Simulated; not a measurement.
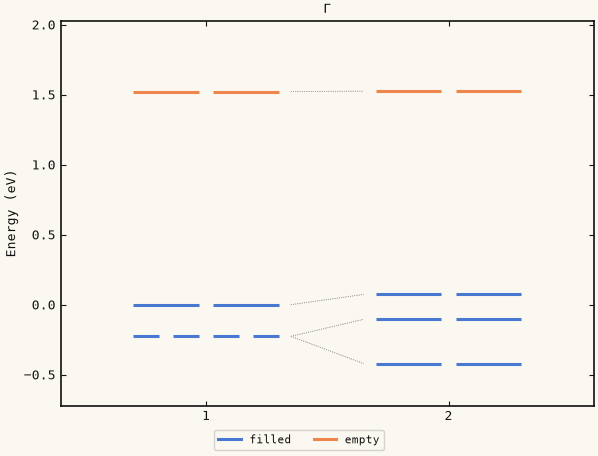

Levels at Γ, each bar one state with spin counted. Zero is the valence top without spin-orbit coupling, and the two sets are aligned on the mean of the six top valence states at Γ.

System: ZnSe (zincblende type before straining), space group R3m (No. 160), 2 atoms in the primitive cell, relaxed with r2SCAN, then under +3 % epitaxial 111 strain; a = 4.126 Å, c = 9.633 Å (hexagonal axes). Run without spin-orbit coupling: r2SCAN, built-in PAW set, 8×8×8 k mesh, 500 eV cutoff, fixed occupations. Run with it: r2SCAN, built-in PAW set, 8×8×8 k mesh, 500 eV cutoff, Fermi-Dirac smearing of 0.02 eV. Neither carries moments.

Question: Which column includes spin-orbit coupling?

Answer: Column 2: it splits levels that are degenerate in column 1.

Question: What happens to the direct gaps?

Answer: The vertical gap goes from 1.52 to 1.45 eV at Γ.

Question: And the smallest gap over all k points computed?

Answer: It narrows from 1.52 eV (valence top at Γ, conduction bottom at Γ) to 1.45 eV.

The PAW data sets were made with another functional. LDA, GGA and most meta-GGA functionals understate gaps.

Cost: of two timed runs behind this (inputs of 2 atoms), the shorter took 5.3 s of wall time and the longer 7.7 s, on 2 threads of AMD EPYC 7R13 (Zen 3), plus one NVIDIA H100 GPU for one of the runs. Of these: r2SCAN single point, 5.3 s on 2 threads. The hosts were shared with other jobs. The program was a development build.
